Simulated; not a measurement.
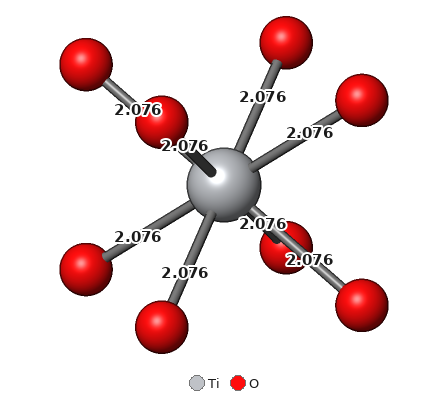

The surroundings of site Ti1 (at 0.000, 0.000, 0.000) in TiO$_{2}$ (Fm-3m, No. 225), with bond lengths in Å.

Origin of the cell: the input geometry of an electronic-structure calculation (not necessarily at equilibrium); the starting structure was generated, so it need not be a known form of this composition.

```
CELL_PARAMETERS angstrom
4.79365 0.00000 0.00000
0.00000 4.79365 0.00000
0.00000 0.00000 4.79365
ATOMIC_POSITIONS crystal
Ti 0.00000 0.00000 0.00000
O 0.25000 0.75000 0.75000
O 0.25000 0.25000 0.75000
Ti 0.00000 0.50000 0.50000
O 0.25000 0.25000 0.25000
O 0.25000 0.75000 0.25000
Ti 0.50000 0.00000 0.50000
O 0.75000 0.75000 0.25000
O 0.75000 0.25000 0.25000
Ti 0.50000 0.50000 0.00000
O 0.75000 0.25000 0.75000
O 0.75000 0.75000 0.75000
```

Bond valence s = exp((R0 − d)/b), R0 fitted to published crystal structures with b = 0.37 Å; R0 in Å: Ti3+–O 1.778; Ti4+–O 1.801.

**Which oxidation state of Ti do these bonds support?**

With the Ti3+ parameters the computed sum is 8 × 0.447 = 3.58. With the Ti4+ parameters the computed sum is 8 × 0.476 = 3.80. The sum matches its own assumption best for Ti4+, which also balances the formula's charge.

**And over the whole structure?**

| site | x, y, z | formal valence | bond-valence sum | difference |
| --- | --- | --- | --- | --- |
| Ti1 | 0.000, 0.000, 0.000 | +4 | 3.87 | -0.13 |
| O1 | 0.250, 0.750, 0.750 | −2 | 1.94 | -0.06 |

These sums include all anions within 5 Å. The global instability index (root mean square of the differences over all atoms) is 0.09 v.u.: little strain. The cell was not relaxed for this table, and a volume that is off by a few per cent shifts all sums together.

Run time: the run behind this (3 atoms in its input) took 2.5 s of wall time on 2 threads of Arm Neoverse V2, with a peak memory of 0.27 GiB. Launch command: `dft run input.yaml --threads 2 --pin off --max-ram 3686MiB --backend cpu --events-out ev --progress --plain --runs-dir out`. The host was shared, so the time is rough. The program was a development build.
